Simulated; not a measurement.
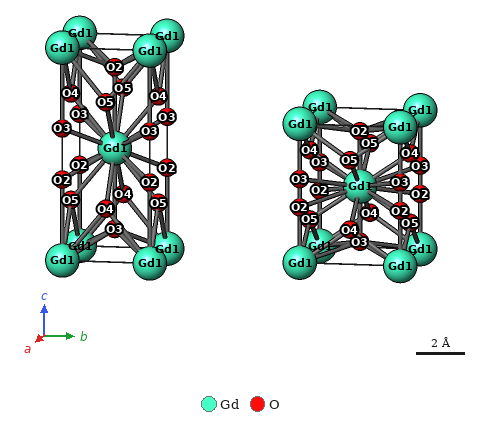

Two geometries of a crystal of GdO$_{4}$ (a generated structure, set up in I4/mmm) (coarse preliminary run), drawn at one scale. One is the start of a relaxation, the other its converged end. A ball-and-stick model of the conventional cell (2 times the calculation's cell), seen slightly off an axis. Lengths and directions refer to the drawn axes.

Theory: DFT PBE, scalar-relativistic, plane waves, PAW. (plane-wave cutoff 420 eV; k-point mesh 6 × 6 × 6; occupations gaussian; smearing width 0.1 eV; collinear spin; cell and atoms relaxed; force threshold 0.04 eV/Å; at most 70 steps)

### Which geometry has the lower energy?

The right one is the relaxed one. After 14 accepted moves (17 points after the start) the energy has fallen by 5.626 eV per cell of the calculation. Largest force component: 2 eV/Å at the start, 0.0046 eV/Å at the end. Pressure: −14.71 GPa at the start and −0.02 GPa at the end. At 3 points the geometry stayed and the basis and grid were re-selected for the new cell (energy shift of 0.194 eV per cell of the calculation at most each time). The largest moves relative to the cell, 0.11 Å, are those of O2 and O3. O2 goes along +c. Gd stays in place. The volume changes by −14.0 %, with a = b 3.765 → 4.325 Å (+14.9 %), c 9.116 → 5.944 Å (−34.8 %). Among the contacts that change: Gd1–O2 3.464 → 2.366 Å, O2–O3 2.188 → 1.212 Å, Gd1–O4 2.956 → 2.624 Å, Gd1–O2 (another image) 2.878 → 3.118 Å. New near contacts form: O2–O3 (2.19 → 1.21 Å). Bond angles that change, for instance: Gd1–O4–Gd1 79.1° → 111.0°, Gd1–O2–Gd1 135.3° → 157.6°, Gd1–O4–Gd1 126.5° → 108.7°. The space group stays I4/mmm (No. 139). The run may lie on a higher electronic state than the lowest, so the end point isn't shown to be the ground-state structure.

Run time: the PBE cell relaxation behind this (5 atoms in its input) took 4.4 min of wall time on one thread of Arm Neoverse V1, with a peak memory of 0.42 GiB. Command: `dft run input.yaml --threads 1 --pin off --max-ram 2560MiB --backend cpu --events-out ev --progress --plain --runs-dir out`. The host was shared, and the program was a development build.
